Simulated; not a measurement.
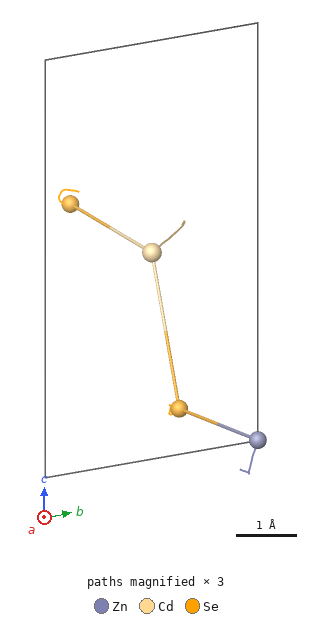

A Born-Oppenheimer molecular dynamics run of a 4-atom cell of ZnCdSe$_{2}$, 60 fs long. Lines trace each atom's path, in the colour of its element; spheres stand at the starting positions. The excursions are magnified 3 times. Seen along the a axis in the reduced simulation cell.

Method: DFT, PBEsol, plane waves, PAW. Settings: plane-wave cutoff 420 eV; k-point mesh 4 × 4 × 4; Fermi-Dirac smearing 0.146 eV; Langevin thermostat and barostat (NPT); set temperature 1700 K; time step 1.5 fs.

### Describe the motion.

Root-mean-square distances from the starting positions over the second half, with the common drift of all atoms taken out: Cd 0.25 Å, Zn 0.22 Å, Se 0.10 Å. The run lasts only 60 fs, too short to tell vibration from diffusion.

Cost: 2.4 min on 4 threads of Arm Neoverse V1 (shared host), peak memory 0.56 GiB.
